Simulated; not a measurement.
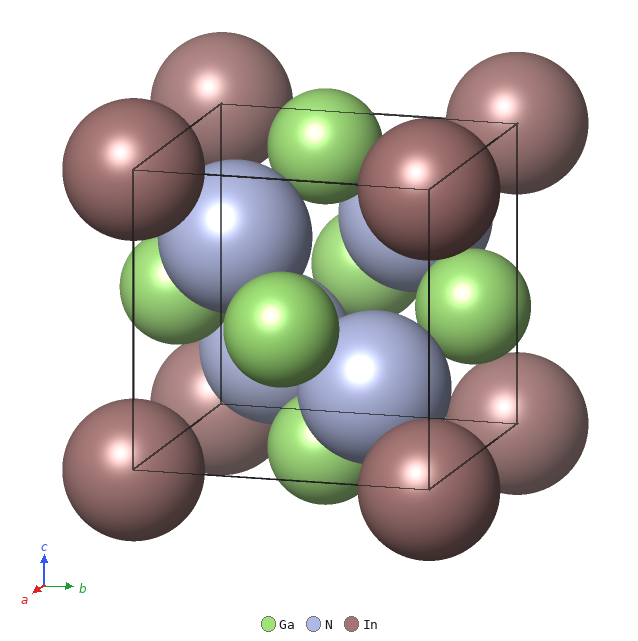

Figure: space-filling view slightly off an axis. The parallelepiped is the conventional unit cell.

InGa3N4, space group P-43m (No. 215), a = 4.623 Å, b = 4.623 Å, c = 4.623 Å, α = 90.00°, β = 90.00°, γ = 90.00°. Its origin is a structure type filled with these elements by a generator (whether the compound takes this form wasn't checked). Earlier steps of the study, as a rule a relaxation of our own, may have changed the cell and positions, so they can lie some per cent off the listed ones. The program was used for an electronic-structure calculation on it.

This one geometry was computed with an electronic-structure code (DFT, plane waves, PAW) at five levels of theory: PBE with spin-orbit coupling, PBE0, HSE06, PBE and r2SCAN. It was relaxed beforehand with r2SCAN.

**Which level gives the highest pressure at this volume, and what does that say about its equilibrium volume?**

Highest: PBE with spin-orbit coupling (5.4 GPa) and PBE (5.5 GPa), which points to the largest equilibrium volume. Lowest, with the smallest volume: PBE0 (-0.7 GPa) and HSE06 (-0.5 GPa). Levels within 0.5 GPa of each other can't be told apart.

**How does the band gap change with the level of theory?**

PBE with spin-orbit coupling: a gap of 1.00 eV, direct; PBE: a gap of 1.01 eV, direct; r2SCAN: a gap of 1.37 eV, direct; HSE06: a gap of 2.14 eV, direct; PBE0: a gap of 2.81 eV, direct.

**Collect the results in a table.**

| level | cutoff (eV) | k-mesh of the run's cell | gap (eV) | pressure (GPa) |
| --- | --- | --- | --- | --- |
| PBE with spin-orbit coupling | 420 | 6×6×6 | 1.00 | 5.4 |
| PBE0 | 420 | 4×4×4 | 2.81 | -0.7 |
| HSE06 | 420 | 4×4×4 | 2.14 | -0.5 |
| PBE | 420 | 6×6×6 | 1.01 | 5.5 |
| r2SCAN | 500 | 6×6×6 | 1.37 | 0.0 |

Gaps are taken on the k-mesh, the band path or extra points of each run.

Run times: 5 timed runs behind this (inputs of 8 atoms) took 2.6 to 36 s of wall time each (median 9.6 s), on 4 threads of Intel Xeon 6975P-C (Granite Rapids). Among them: PBE band structure, 2.6 s; r2SCAN single point, 3.3 s; PBE0 single point, 33 s; HSE06 single point, 36 s. Launch command: `dft run input.yaml --threads 4 --pin off --max-ram 6451MiB --backend cpu --events-out ev --progress --plain --runs-dir out`. This isn't a like-for-like benchmark. The hosts were shared, so the times are rough. The program was a development build.
